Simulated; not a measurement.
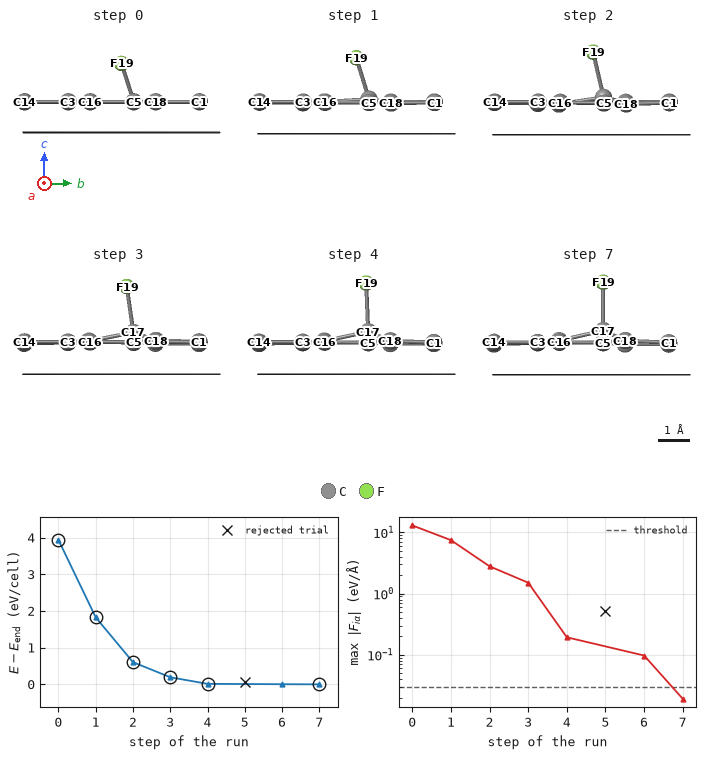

Frames of a relaxation of a slab of composition C18F, marked on the history of the run. Style: ball-and-stick. Shown: the cell of the calculation, outlined in the plane, without the vacuum (origin shifted), along the a axis.

It is F on graphene monolayer, set down by a guess. The run was meant to prepare an end point of a later path (adatom hop) calculation, from a guessed geometry; whether the relaxed structure still is that end point isn't judged here.

Method: DFT PBE, scalar-relativistic, plane waves, PAW. Settings: plane-wave cutoff 420 eV; k-point mesh 2 × 2 × 1; occupations gaussian; smearing width 0.05 eV; collinear spin; atoms relaxed in a fixed cell; force threshold 0.03 eV/Å; at most 60 steps.

Question: Describe the path.

Answer: After 6 accepted moves (7 points after the start) the energy has fallen by 3.941 eV per cell of the calculation. The largest force component goes from 13 to 0.019 eV/Å. The line search rejected the trial step at point 5 of the run, counted from 0. The largest move relative to the structure's centre is that of the F atom, 0.80 Å at 35° to the normal (+c side). By element the largest moves are F 0.80 Å, C 0.33 Å. The cell stays as it was. Near-neighbour distances that change, for instance: C–F 1.635 → 2.381 Å, C–F 1.343 → 1.572 Å, C–C 1.424 → 1.474 Å, C–C 1.424 → 1.415 Å. Bond angles that change, for instance: C–C–F 72.4° → 102.8°, C–C–F 88.6° → 102.8°, C–C–F 109.1° → 102.9°. The program noted that the starting moments weren't kept. The run may lie on a higher electronic state than the lowest, so the end point isn't shown to be the ground-state structure. From step 0 to 1: the F atom moves most (0.19 Å), energy −2.114 eV per cell of the calculation. From step 1 to 2: the F atom moves most (0.19 Å), energy −1.221 eV per cell of the calculation. From step 2 to 3: the F atom moves most (0.20 Å), energy −0.412 eV per cell of the calculation. From step 3 to 4: the F atom moves most (0.20 Å), energy −0.180 eV per cell of the calculation. From step 4 to 7: the F atom moves most (0.07 Å), energy −13.5 meV per cell of the calculation.

```
step  E − E(0), meV/atom  largest force component, eV/Å      note
   0                0.00                        13.0045          
   1             -111.28                         7.4695          
   2             -175.54                         2.7911          
   3             -197.21                         1.5074          
   4             -206.68                         0.1933          
   5             -204.71                         0.5157  rejected
   6             -207.20                         0.0974          
   7             -207.40                         0.0191
```

Limits of the set-up: the k-point mesh may be coarse for a cell with partly filled bands; the periodic images lie only 7.4 Å apart, so the values are limited by the cell's size.

The PBE relaxation behind this (19 atoms in its input) took 67 s (wall time) on 2 threads of Intel Xeon Platinum 8488C (Sapphire Rapids), with a peak memory of 0.96 GiB. Launch command: `dft run input.yaml --threads 2 --pin off --max-ram 5120MiB --backend cpu --events-out ev --progress --plain --runs-dir out`. The host was shared, and the program was a development build.
